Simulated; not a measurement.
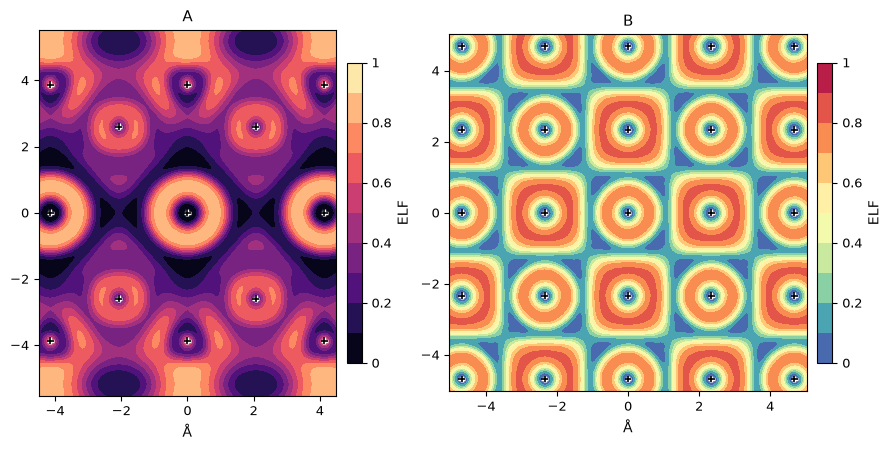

The electron localisation function of 2 systems, each on a plane through atoms (crosses mark nuclei in the plane).

Computed with DFT r2SCAN, scalar-relativistic, plane waves, PAW.

System 1: LaSi2Ir2, the (010) plane of the conventional cell. Space group I4/mmm; started from the ThCr2Si2 prototype; not relaxed (largest force 0.4 eV/Å); computed pressure about −2 GPa in this cell; computed without spin polarisation.

```
La Ir Si
1.0
     4.14145    0.00000    0.00000
     0.00000    4.14145    0.00000
     0.00000    0.00000   10.36775
La Ir Si
2 4 4
Direct
  0.00000 0.00000 0.00000
  0.50000 0.50000 0.50000
  0.00000 0.50000 0.25000
  0.50000 0.00000 0.75000
  0.50000 0.00000 0.25000
  0.00000 0.50000 0.75000
  0.00000 0.00000 0.37236
  0.50000 0.50000 0.87236
  0.00000 0.00000 0.62764
  0.50000 0.50000 0.12764
```

System 2: ScC, the (001) plane of the conventional cell. Space group Fm-3m; started from the rocksalt prototype, which need not be the ambient phase; computed without spin polarisation.

```
Sc C
1.0
     4.68079    0.00000    0.00000
     0.00000    4.68079    0.00000
     0.00000    0.00000    4.68079
Sc C
4 4
Direct
  0.50000 0.00000 0.00000
  0.00000 0.50000 0.00000
  0.00000 0.00000 0.50000
  0.50000 0.50000 0.50000
  0.00000 0.00000 0.00000
  0.50000 0.50000 0.00000
  0.50000 0.00000 0.50000
  0.00000 0.50000 0.50000
```

Match each panel to its system.

Answer. Panel A is system 1, LaSi2Ir2: the plane holds La, Ir and Si. Si–Ir (2.43 Å): the ELF peaks at about 0.65 in the valence shell of Si, 0.9 Å from its nucleus, and is about 0.45 at the midpoint. Panel B is system 2, ScC: the plane holds Sc and C. Sc–C (2.34 Å): the ELF peaks at about 0.80 in the valence shell of C, 0.7 Å from its nucleus, and is about 0.25 at the midpoint.

Time and hardware: of two timed runs behind this (r2SCAN single point; inputs of 2 to 5 atoms), the shorter took 2.1 s of wall time and the longer 24 s, on 2 to 4 threads of AMD EPYC (Zen 3) or Intel Xeon Platinum 8488C (Sapphire Rapids). Launch command of the longer: `dft run input.yaml --threads 4 --pin off --max-ram 8192MiB --backend cpu --events-out ev --progress --plain --runs-dir out`. The hosts were shared, and the program was a development build.
